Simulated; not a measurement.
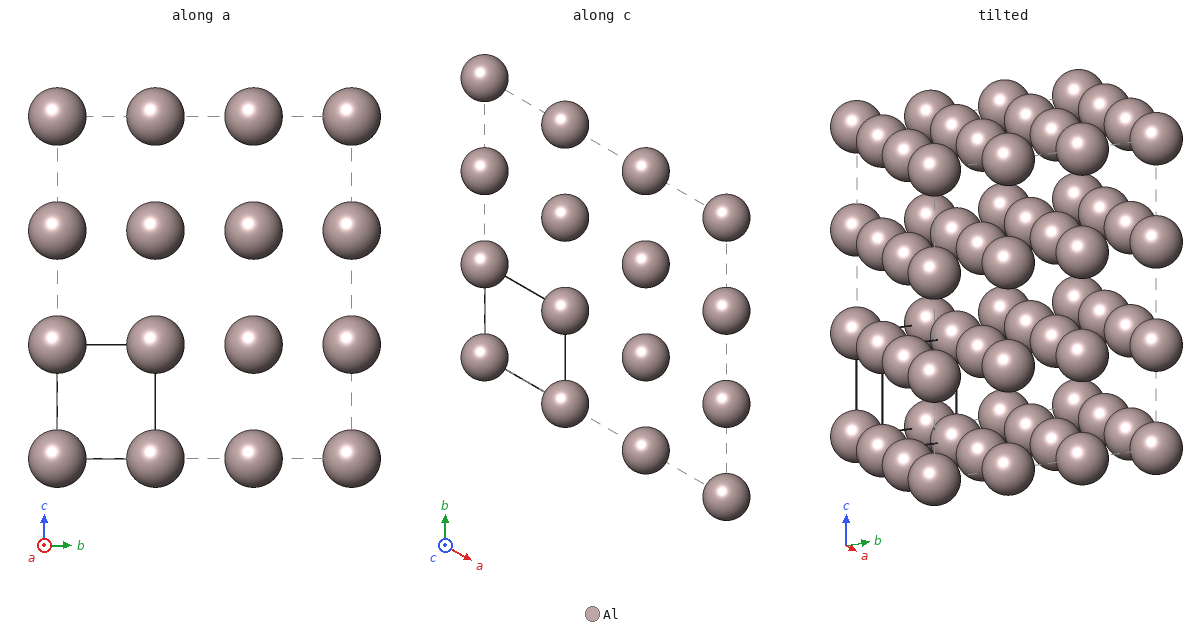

The crystal in a spheres-only representation, seen along the a axis, along the c axis and slightly off an axis. Shown are 3×3×3 repeats of the conventional unit cell, one of them outlined in solid lines. Cell: a = 2.763 Å, b = 2.763 Å, c = 2.781 Å, α = 90.00°, β = 90.00°, γ = 120.00°.

Characterise what is shown.

The element is aluminium. The structure has P6/mmm (No. 191) symmetry and a primitive hexagonal lattice. The prototype is simple hexagonal. The cell holds one atom. Each Al has eight Al at about 2.8 Å.

It derives from a textbook structure type filled with this element (whether it is the usual form wasn't checked). The geometry was optimised with DFT PBEsol, scalar-relativistic, plane waves, PAW.

Time and hardware: the PBEsol cell relaxation behind this needed 11 s of wall time on one thread (processor not recorded). The program was a development build.
